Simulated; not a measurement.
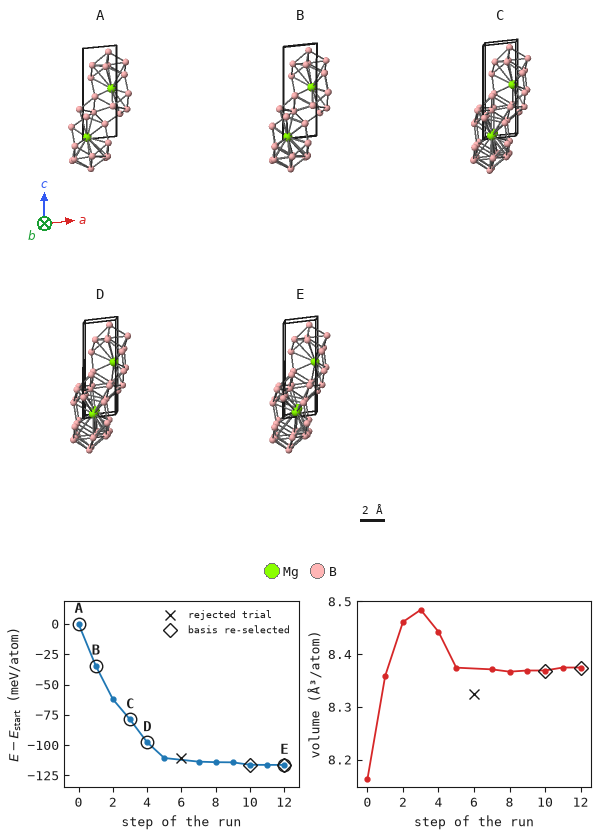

Frames of a relaxation of a crystal of MgB$_{5}$ (a generated structure, set up in P1) (coarse preliminary run), marked on the history of the run. A ball-and-stick model of the cell of the calculation, seen along the b axis.

Theory: DFT PBE, scalar-relativistic, plane waves, PAW.

Input
```yaml
crystal:
  lattice:
    - [2.9737415507, 0.0, 0.0]
    - [0.9602987787, 4.218336818, 0.0]
    - [0.8377182762, 0.3572807018, 7.8091933779]
  atoms:
    - { symbol: Mg, position: [0.1249748334, 0.008749235, 0.0174771043] }
    - { symbol: Mg, position: [0.856898078, 0.5140575754, 0.5303020906] }
    - { symbol: B, position: [0.3163232503, 0.2573684639, 0.2878632629] }
    - { symbol: B, position: [0.7411519574, 0.8379306398, 0.7907677264] }
    - { symbol: B, position: [0.1021812618, 0.6361389304, 0.2444776975] }
    - { symbol: B, position: [0.6777505597, 0.2298990313, 0.776601599] }
    - { symbol: B, position: [0.7579408589, 0.5033988248, 0.9356358689] }
    - { symbol: B, position: [0.3588864282, 0.0007150394, 0.4581226291] }
    - { symbol: B, position: [0.6580046746, 0.4990391399, 0.1475568791] }
    - { symbol: B, position: [0.2380389381, 0.9769873731, 0.6696634881] }
    - { symbol: B, position: [0.891423981, 0.9704313553, 0.3352859173] }
    - { symbol: B, position: [0.2764251784, 0.5652843919, 0.8062457368] }
basis:
  ecutwfc: 420
kpoints:
  mp_grid: { grid: [6, 4, 2] }
hamiltonian:
  xc: pbe
scf:
  occupations: { method: gaussian, width: 0.1 }
  lower_state_search: "off"
output:
  forces: true
  stress: true
  eigenvalues: true
relax:
  adjacent_minimum: "off"
  f_tol: 0.04
  max_steps: 70
  cell: { stress_tol: 0.4 }
```

Command:
```bash
dft run input.yaml --threads 1 --pin off --max-ram 2048MiB --backend cpu --events-out ev --progress --plain --runs-dir out
```

What happens along the run?

Answer. The largest move relative to the cell is that of Mg1, 0.91 Å roughly along +a. By element the largest moves are Mg 0.91 Å, B 0.37 Å. The volume changes by +2.6 %, with a 2.974 → 2.934 Å (−1.3 %), b 4.326 → 4.497 Å (+3.9 %), c 7.862 → 8.245 Å (+4.9 %), α 86.1° → 78.1°, β 83.9° → 81.1°, γ 77.2° → 71.5°. Some distances before and after: Mg1–B5 3.586 → 2.432 Å, Mg1–B4 2.452 → 3.599 Å, Mg1–B7 2.790 → 3.857 Å, Mg1–B11 3.529 → 2.635 Å. Bond angles that change, for instance: Mg1–B9–B5 106.1° → 68.2°, Mg1–B5–B9 89.1° → 126.4°, Mg1–B9–B3 89.7° → 113.7°. The space group stays P1 (No. 1). After 9 accepted moves (12 points after the start) the energy has fallen by 116 meV per atom. Largest force component: 1.4 eV/Å at the start, 0.017 eV/Å at the end. Pressure: 5.68 GPa at the start and 0.11 GPa at the end. The line search rejected the trial step at point 6 of the run, counted from 0. The SCF was repeated twice at an unchanged geometry on a basis and grid sized afresh for the cell, which shifted the energy by 2.1 meV per atom at most. Energy changes below include the shifts from bases selected anew. From step 0 to 1: B6 moves most (0.05 Å), volume +2.4 %, energy −34.4 meV per atom. From step 1 to 3: Mg1 moves most (0.37 Å), volume +1.5 %, energy −44.4 meV per atom. From step 3 to 4: Mg1 moves most (0.20 Å), volume −0.5 %, energy −18.8 meV per atom. From step 4 to 12: Mg1 moves most (0.33 Å), volume −0.8 %, energy −18.7 meV per atom.

```json
{"step": "0", "E − E(0), meV/atom": "0.00", "largest force component, eV/Å": "1.4448", "pressure, GPa": "5.68", "volume, Å³/atom": "8.163", "note": ""}
{"step": "1", "E − E(0), meV/atom": "-34.44", "largest force component, eV/Å": "0.7410", "pressure, GPa": "1.69", "volume, Å³/atom": "8.359", "note": ""}
{"step": "2", "E − E(0), meV/atom": "-62.07", "largest force component, eV/Å": "0.3637", "pressure, GPa": "0.06", "volume, Å³/atom": "8.461", "note": ""}
{"step": "3", "E − E(0), meV/atom": "-78.80", "largest force component, eV/Å": "0.4578", "pressure, GPa": "-0.45", "volume, Å³/atom": "8.484", "note": ""}
{"step": "4", "E − E(0), meV/atom": "-97.60", "largest force component, eV/Å": "0.4488", "pressure, GPa": "-0.56", "volume, Å³/atom": "8.442", "note": ""}
{"step": "5", "E − E(0), meV/atom": "-110.58", "largest force component, eV/Å": "0.3354", "pressure, GPa": "0.06", "volume, Å³/atom": "8.375", "note": ""}
{"step": "6", "E − E(0), meV/atom": "-110.47", "largest force component, eV/Å": "0.6182", "pressure, GPa": "0.82", "volume, Å³/atom": "8.324", "note": "rejected"}
{"step": "7", "E − E(0), meV/atom": "-113.58", "largest force component, eV/Å": "0.1646", "pressure, GPa": "-0.02", "volume, Å³/atom": "8.371", "note": ""}
{"step": "8", "E − E(0), meV/atom": "-114.03", "largest force component, eV/Å": "0.0976", "pressure, GPa": "-0.04", "volume, Å³/atom": "8.367", "note": ""}
{"step": "9", "E − E(0), meV/atom": "-114.14", "largest force component, eV/Å": "0.0366", "pressure, GPa": "-0.01", "volume, Å³/atom": "8.369", "note": ""}
{"step": "10", "E − E(0), meV/atom": "-116.19", "largest force component, eV/Å": "0.0357", "pressure, GPa": "0.20", "volume, Å³/atom": "8.369", "note": "same geometry, new basis"}
{"step": "11", "E − E(0), meV/atom": "-116.25", "largest force component, eV/Å": "0.0174", "pressure, GPa": "0.11", "volume, Å³/atom": "8.375", "note": ""}
{"step": "12", "E − E(0), meV/atom": "-116.27", "largest force component, eV/Å": "0.0174", "pressure, GPa": "0.11", "volume, Å³/atom": "8.375", "note": "same geometry, new basis"}
```

Limits of the set-up: the k-point mesh may be coarse for a cell with partly filled bands.

Run time: the PBE cell relaxation behind this (12 atoms in its input) took 2.1 min on one thread of Intel Xeon Platinum 8488C (Sapphire Rapids), with a peak memory of 0.41 GiB. The host was shared with other jobs. The program was a development build.
